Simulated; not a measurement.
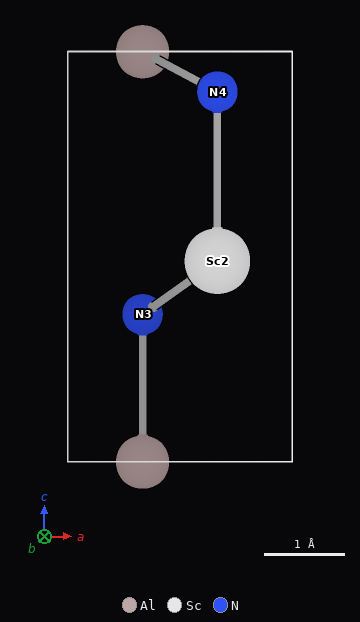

*The structure as given in the input (ball-and-stick view of the cell of the calculation, along the b axis; atoms are numbered from 1 in the order of the input).*

Near neighbours in the crystal (not all of them lie inside the picture): Al has 4 N at 1.86 to 1.95 Å; Sc has 4 N at 2.00 to 2.13 Å; N has 1 Al at 1.86 Å and 3 Sc at 2.00 Å; N has 3 Al at 1.95 Å and 1 Sc at 2.13 Å.

Run report: ScAlN2, band-structure calculation

ScAlN2 (P3m1, 4 atoms in the cell), computed with DFT, PBE, plane waves, PAW, no spin polarisation.

The structure was built on a prototype by a generator; it need not be a known phase. The geometry comes from this level: r2SCAN (a point of a series of strains). It belongs to a series of runs on one base structure; here: biaxial_xy strain -1.8%. Figures and captions count atoms from 1; the log counts them from 0 in places.

## Log
```
scf.n_extra_bands = 5 over 12 filled bands (N_el = 24.0): the run solves 17 bands
Engine: dft, x86_64-unknown-linux-gnu
Pseudopotentials: kind: paw
Pseudopotential: Al, paw, valence charge 3, recommended cutoff 420 eV (normal), Al.paw
Pseudopotential: Sc, paw, valence charge 11, recommended cutoff 420 eV (normal), Sc.paw
Pseudopotential: N, paw, valence charge 5, recommended cutoff 420 eV (normal), N.paw
Functional definition: PBE
  parameter kappa = 0.804
  parameter beta = 0.06672455060314922
  exchange = pbe_x(kappa = kappa, mu = beta*pi^2/3)
  correlation = pbe_c(beta = beta)
Crystal: 4 atoms, lattice volume = 47.625 Å³
Basis set: ecut = 420 eV, 965 PW (Γ), exchange–correlation on 48×48×72 points (8 copies of the dense FFT grid, shifted against one another)
Bands: 17, of which v1, the nominal top of the filled ones, is band 12 counted from 1 (11 counted from 0)
Symmetry: 6 space group operations
Space group: P3m1 (ITA 156), of the structure as read, at distance tolerance 3.6e-5 Å
k-points: 100 of 864 (time reversal used)
Non-local potential: Al, projectors of the file, l = 0: 2, l = 1: 2, l = 2: 1
Non-local potential: Sc, projectors of the file, l = 0: 3, l = 1: 2, l = 2: 3, l = 3: 1
Non-local potential: N, projectors of the file, l = 0: 2, l = 1: 2, l = 2: 1
PAW form: soft (Blöchl's): semilocal exchange-correlation on the pseudo side does not see the compensation charge
PAW one-centre angular grid: Al, 110 points (default); XC on 64 Gauss nodes
PAW one-centre angular grid: Sc, 590 points (default); XC on 64 Gauss nodes
PAW one-centre angular grid: N, 110 points (default); XC on 64 Gauss nodes
Initial density: superposition of atomic densities (neutral atoms: chi_scale 0, normalization atom), corrected by the library's trained network
Initial wavefunctions: pseudopotential atomic-orbital guess
Functional: x = pbe(κ = 0.804, μ = 0.2195149727645171), c = pbe(β = 0.06672455060314922)
SCF iter   1: F=—  HF=-3446.915488 eV  |F-HF|=—  |Δ(HF+E_count)|=         —  Δρ=3.47e-3  dr2=9.74e-3  ethr=1.77e-3  ⟨swp⟩=6.1  Hψ=8875  notcnv=0
preconditioner: auto → none  [insulator: Δε(μ)=3.190 eV  Ē_g=10.287 eV  σ=0.020 eV  W_gap=1.00  n_scr=10 (ndim 8)  ℏωp=21.5 eV  f_vac=0.000  D(μ)=0.00/eV (n_scr^D=0)  ε∞_Penn≈5.4]
SCF iter   2: F=—  HF=-3446.913157 eV  |F-HF|=—  |Δ(HF+E_count)|=   2.33e-3  Δρ=1.29e-3  dr2=1.24e-3  ethr=4.06e-5  ⟨swp⟩=2.0  Hψ=2902  notcnv=0  defer=100
SCF iter   3: F=—  HF=-3446.912947 eV  |F-HF|=—  |Δ(HF+E_count)|=   2.10e-4  Δρ=2.92e-4  dr2=2.91e-5  ethr=5.18e-6  ⟨swp⟩=2.1  Hψ=2594  notcnv=0  defer=100
SCF iter   4: F=—  HF=-3446.912881 eV  |F-HF|=—  |Δ(HF+E_count)|=   6.61e-5  Δρ=1.01e-4  dr2=5.94e-6  ethr=1.21e-7  ⟨swp⟩=2.2  Hψ=2631  notcnv=0  defer=100
SCF iter   5: F=—  HF=-3446.912881 eV  |F-HF|=—  |Δ(HF+E_count)|=   8.12e-8  Δρ=3.50e-5  dr2=5.58e-7  ethr=2.47e-8  ⟨swp⟩=2.0  Hψ=2346  notcnv=0  defer=100
SCF iter   6: F=-3446.912881 eV  HF=-3446.912881 eV  |F-HF|=8.08e-9  |Δ(HF+E_count)|=   1.16e-7  Δρ=7.41e-6  dr2=1.32e-8  ethr=4.17e-10  ⟨swp⟩=11.2  Hψ=10941  notcnv=0
SCF 1 converged in 6 iterations: F = -3446.912881 eV  dr2 = 1.32e-8
  greatest PAW one-centre occupation: 0.998 electrons in one spin orbital (limit 2), on the Sc atom at site 1 (counted from 0), in its partial waves of l = 0
NSCF: frozen V_eff on 6 k-points
SCF converged after 6 iterations
Free energy (F): -3446.912881 eV
Harris-Foulkes:  -3446.912881 eV  (|F-HF|=8.08e-9)
Internal energy: -3446.912881 eV  (E = F + TS)
E sigma→0 (E₀):  -3446.912881 eV
Fermi energy:    9.918705 eV
--- Per-component energies (eV) ---
  E_band       = -119.517202
  E_kinetic    = 557.233666
  E_local      = -1378.704862  (includes V_loc(G=0)·N_el)
  E_nonlocal   = 182.343078
  E_hartree    = 497.255197
  E_xc         = -268.882669
  E_vxc        = -317.023263  (∫ρ·V_xc dr)
  E_paw        = -1677.569307  (= ΣΔE_a)
  E_vpaw       = -157.874755  (= ΣTr[D̂ρ^β])
  E_aug_tail   = 0.000204  (compensation charges beyond the density's cutoff)
  E_ewald      = -1358.588189
  E_smearing   = -0.000000  (= −TS)
  E_closure    = -0.000000  (closes the sum)
  Σ components = -3446.912881   (vs F -3446.912881, Δ=0.00e0)
--- Forces (eV/Å), atoms counted from 1 ---
  atom   1  Al     0.00000000    -0.00000000    -0.12279879
  atom   2  Sc     0.00000000     0.00000000     0.05320553
  atom   3  N      0.00000000    -0.00000000     0.12295964
  atom   4  N      0.00000000     0.00000000    -0.05333209
  max |Σ_I F_I| component: 3.43e-5 eV/Å
--- Stress (GPa, compression-positive) ---
       10.363930       0.000000       0.000000
        0.000000      10.363930       0.000000
        0.000000       0.000000       7.875231
  P = ⅓ Tr σ = 9.5344 GPa (95.344 kbar)
--- Band table (eV; the first three rows and the last of 100) ---
  k-point 0: bands = ["-38.3817", "-17.1875", "-16.9503", "-16.9503", "-5.6187", "-3.6402", "4.2402", "6.7759", "6.7759", "7.6270", "7.6270", "7.7889", "11.7685", "13.4349", "13.4349", "15.2337", "16.5033"]
  k-point 1: bands = ["-38.3817", "-17.1901", "-16.9503", "-16.9503", "-5.5335", "-3.7358", "4.2970", "6.7579", "6.7579", "7.5240", "7.6343", "7.6343", "12.0880", "13.5106", "13.5106", "15.4161", "16.3112"]
  k-point 2: bands = ["-38.3816", "-17.1953", "-16.9502", "-16.9502", "-5.3289", "-3.9614", "4.4341", "6.7228", "6.7228", "7.0304", "7.6479", "7.6479", "12.8132", "13.6676", "13.6676", "15.1032", "16.5252"]
  k-point 99: bands = ["-38.3188", "-17.3961", "-17.2297", "-17.0945", "-3.7976", "-3.3793", "3.7993", "4.4589", "6.0618", "6.9554", "7.3450", "8.3486", "11.4879", "12.8086", "14.2666", "15.2214", "16.0638"]
```

## File bands.tsv
```
# k_distance	band_0	band_1	band_2	band_3	band_4	band_5	band_6	band_7	band_8	band_9	band_10	band_11	band_12	band_13	band_14	band_15	band_16
# fermi_ev = 9.918705
# lock_threshold_ev = 1e-6
# [0, 0, 0] at k_distance = 0.000000
# [0.5, 0, 0] at k_distance = 1.111909
# [0.3333333333, 0.3333333333, 0] at k_distance = 1.753870
# [0, 0, 0.5] at k_distance = 3.174498
# [0.5, 0, 0.5] at k_distance = 4.286407
# [0.3333333333, 0.3333333333, 0.5] at k_distance = 4.928368
# levels_relative_to = fermi_ev
# free_energy_ev = -3446.912881
# largest_residual_norms_ev = 3.493e-4 8.250e-4 8.075e-4 8.553e-4 2.064e-4 1.812e-4 2.886e-4 3.384e-4 6.809e-4 6.436e-4 5.683e-4 5.307e-4 5.838e-4 5.340e-4 1.005e-3 8.431e-4 1.944e-3
0.000000	-48.300410	-27.106239	-26.869034	-26.869034	-15.537409	-13.558924	-5.678492	-3.142815	-3.142815	-2.291735	-2.291735	-2.129792	1.849753	3.516228	3.516228	5.315041	6.584607
1.111909	-48.244541	-27.401489	-27.017633	-26.977707	-14.093056	-13.280967	-6.374444	-4.395899	-3.599564	-3.172969	-2.235821	-1.956228	2.020172	3.393427	4.057696	4.177677	5.182665
1.753870	-48.237547	-27.315630	-27.148684	-27.007365	-13.830508	-13.306225	-5.470259	-5.271324	-3.772676	-3.243384	-3.005594	-1.713922	1.622010	3.604406	3.633766	4.011802	6.251951
3.174498	-48.300330	-27.116634	-26.868894	-26.868894	-15.114845	-14.023543	-5.398932	-3.213221	-3.213221	-3.130616	-2.264634	-2.264634	3.443216	3.830434	3.830434	4.668137	6.509731
4.286407	-48.244507	-27.400664	-27.023954	-26.977555	-13.901709	-13.367997	-6.809930	-4.397281	-3.472742	-3.465190	-1.904367	-1.876068	2.127915	3.135006	4.225430	4.387892	5.599382
4.928368	-48.237502	-27.314830	-27.148375	-27.013244	-13.716264	-13.298038	-6.119374	-5.459766	-3.856888	-2.963311	-2.573725	-1.570123	1.569238	2.889884	4.347919	5.302670	6.145132
```

## File rho_z.tsv
```
# z_ang	rho[e/angstrom^3]
# format = dft-planar-average/11
# lattice	3.262496248	0.000000000	0.000000000
# lattice	-1.631248124	2.825404631	0.000000000
# lattice	0.000000000	0.000000000	5.166643131
# sites	4
# site	13	-0.000000000	1.883603087	-0.003724581
# site	21	1.631248124	0.941801544	2.527438815
# site	7	-0.000000000	1.883603087	1.857177868
# site	7	1.631248124	0.941801544	4.660733378
0.000000	3.912914e-1
0.143518	2.888795e-1
0.287036	2.156431e-1
0.430554	1.709235e-1
0.574071	1.506938e-1
0.717589	1.493793e-1
0.861107	1.631858e-1
1.004625	1.928102e-1
1.148143	2.433501e-1
1.291661	3.218740e-1
1.435179	4.312063e-1
1.578697	5.577662e-1
1.722214	6.887077e-1
1.865732	8.336879e-1
2.009250	9.952449e-1
2.152768	1.139518e0
2.296286	1.223447e0
2.439804	1.232681e0
2.583322	1.166937e0
2.726839	1.016689e0
2.870357	7.866713e-1
3.013875	5.269147e-1
3.157393	3.118683e-1
3.300911	1.835076e-1
3.444429	1.325256e-1
3.587947	1.290332e-1
3.731464	1.532761e-1
3.874982	2.006480e-1
4.018500	2.735933e-1
4.162018	3.748631e-1
4.305536	4.928026e-1
4.449054	5.919623e-1
4.592572	6.448073e-1
4.736090	6.504511e-1
4.879607	6.055283e-1
5.023125	5.091915e-1
```

## File v_z.tsv
```
# z_ang	v_es[eV]	v_tot[eV]
# format = dft-planar-average/11
# xc	pbe
# density_cutoff_ev	1680
# datasets	Al=:simpson_from_first_knot:soft	Sc=:simpson_from_first_knot:soft	N=:simpson_from_first_knot:soft
# lattice	3.262496248	0.000000000	0.000000000
# lattice	-1.631248124	2.825404631	0.000000000
# lattice	0.000000000	0.000000000	5.166643131
# sites	4
# site	13	-0.000000000	1.883603087	-0.003724581
# site	21	1.631248124	0.941801544	2.527438815
# site	7	-0.000000000	1.883603087	1.857177868
# site	7	1.631248124	0.941801544	4.660733378
0.000000	2.836454e0	-9.267426e0
0.143518	4.382340e0	-6.923058e0
0.287036	5.255128e0	-5.080242e0
0.430554	5.876170e0	-3.440745e0
0.574071	6.830738e0	-1.748799e0
0.717589	8.163715e0	-1.902310e-1
0.861107	9.524719e0	1.171726e0
1.004625	1.041499e1	1.796725e0
1.148143	1.044140e1	1.369928e0
1.291661	9.214477e0	-3.533476e-1
1.435179	6.903107e0	-3.413330e0
1.578697	3.990394e0	-7.159168e0
1.722214	1.126056e0	-1.088295e1
1.865732	-1.271058e0	-1.411918e1
2.009250	-3.086918e0	-1.659330e1
2.152768	-4.193194e0	-1.805137e1
2.296286	-4.526937e0	-1.841032e1
2.439804	-4.163675e0	-1.773201e1
2.583322	-3.324481e0	-1.629658e1
2.726839	-2.039029e0	-1.417372e1
2.870357	-8.245998e-2	-1.117777e1
3.013875	2.306803e0	-7.558127e0
3.157393	4.692121e0	-3.930776e0
3.300911	6.776886e0	-9.030393e-1
3.444429	8.479363e0	1.043581e0
3.587947	9.776889e0	2.112827e0
3.731464	1.051176e1	2.468718e0
3.874982	1.065994e1	1.937927e0
4.018500	9.835979e0	3.239168e-1
4.162018	7.750597e0	-2.564604e0
4.305536	4.755553e0	-6.233800e0
4.449054	1.629768e0	-9.919100e0
4.592572	-6.168460e-1	-1.267710e1
4.736090	-1.368614e0	-1.389043e1
4.879607	-6.741594e-1	-1.341372e1
5.023125	9.528890e-1	-1.163787e1
```

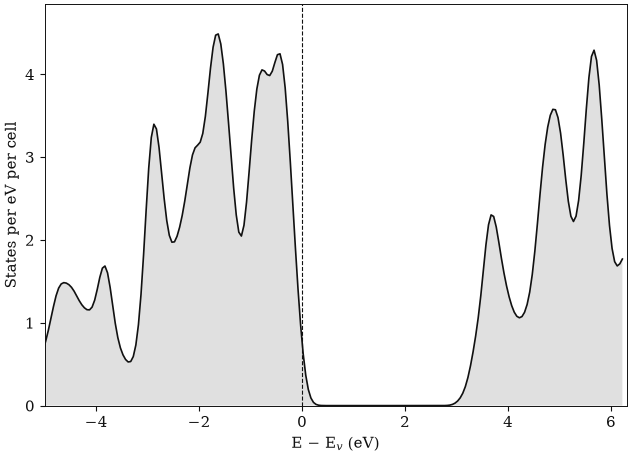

*Density of states (the curve is built from the levels of the k mesh with Gaussians 0.3 eV wide, which also blur the band edges), with energies from the valence-band top.*

There is a gap of 3.14 eV on the k-point mesh. Small ripples come from the finite k-point mesh.

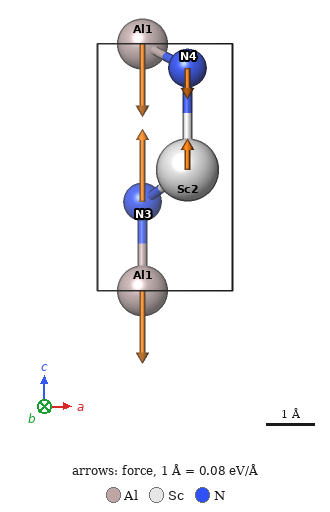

*Forces on the atoms as orange arrows (ball-and-stick view of the cell of the calculation, along the b axis; atoms are numbered from 1 in the order of the input).*

The largest act on N3 (0.12 eV/Å); Al1 (0.12 eV/Å); N4 (0.05 eV/Å); Sc2 (0.05 eV/Å). The geometry is not a stationary point of this energy.

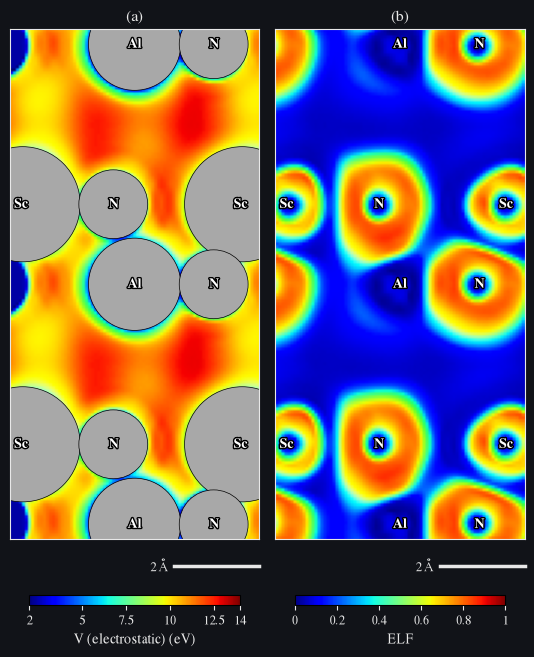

*(a) electrostatic potential energy of an electron; (b) electron localisation function on the (110) plane of the conventional cell. Grey discs, where drawn, cover atomic cores.*

The plane passes through Al, Sc and N nuclei. Al–N (1.86 Å): the ELF peaks at about 0.85 between the atoms (a shared but strongly polarised pair). Sc–N (2.00 Å): the ELF is about 0.25 at the midpoint. Al–N (1.95 Å): the ELF is about 0.85 at the midpoint. Sc–N (2.13 Å): the ELF is about 0.20 at the midpoint. The strong features right at Sc lie inside the PAW spheres (semicore, d or f shells) and say nothing about bonding. Outside the cores the potential energy rises away from the atoms and is highest about 1.9 Å from the nearest atoms; outside the discs it spans about 11 eV, and its zero is arbitrary. In a PAW calculation such maps are meaningful between the atoms, not at the nuclei.

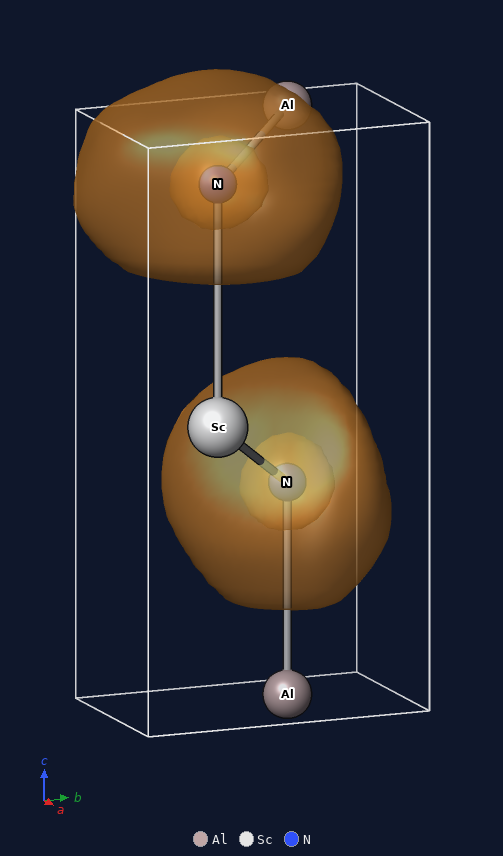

*Isosurface of the ELF at 0.65 (orange), seen slightly off an axis. Core shells and regions of very low density are left out. Sticks mark near contacts. The outline is the cell set on symmetry axes.*

Along the contacts the grid gives the following. Al–N (1.86 Å): the ELF peaks at about 0.85 between the atoms, which marks a polar covalent bond. Sc–N (2.00 Å): the ELF is about 0.25 at the midpoint.

This output came from the following input.

## Input
```yaml
crystal:
  lattice:
    - [3.2624962484, 0.0, 0.0]
    - [-1.6312481242, 2.8254046309, 0.0]
    - [0.0, 0.0, 5.1666431314]
  atoms:
    - { symbol: Al, position: [0.3333333333, 0.6666666667, -0.00072089] }
    - { symbol: Sc, position: [0.6666666667, 0.3333333333, 0.4891839345] }
    - { symbol: "N", position: [0.3333333333, 0.6666666667, 0.3594554183] }
    - { symbol: "N", position: [0.6666666667, 0.3333333333, 0.9020815372] }
kpoints:
  mp_grid: { grid: [12, 12, 6] }
  band_path:
    path:
      - [0.0, 0.0, 0.0]
      - [0.5, 0.0, 0.0]
      - [0.3333333333, 0.3333333333, 0.0]
      - [0.0, 0.0, 0.5]
      - [0.5, 0.0, 0.5]
      - [0.3333333333, 0.3333333333, 0.5]
    npoints: 1
hamiltonian:
  xc: pbe
scf:
  occupations: { method: fermi_dirac, width: 0.02 }
  n_extra_bands: 5
output:
  forces: true
  stress: true
  eigenvalues: true
  write_density: true
  write_potential: true
  elf: true
  volumetric_format: npy
```

Run as:
```bash
dft run input.yaml --threads 4 --pin off --max-ram 3686MiB --backend cpu --events-out ev --progress --plain --runs-dir out
```

## Key numbers

```csv
quantity,value
outcome,converged
space group (tolerance 0.01 Å),P3m1 (156)
electrons treated,24
free energy,−3446.9129 eV
Fermi energy,9.919 eV
gap on the k-point mesh,3.14 eV
pressure,9.53 GPa
largest force (length of the vector),0.123 eV/Å
hardware,"4 threads of an x86-64 CPU, shared host"
wall time,1.6 s (CPU time 5.4 s)
peak memory,0.6 GiB
```

## Remarks

The cell is under a pressure of 9.5 GPa at this level, so it is not at its equilibrium volume.
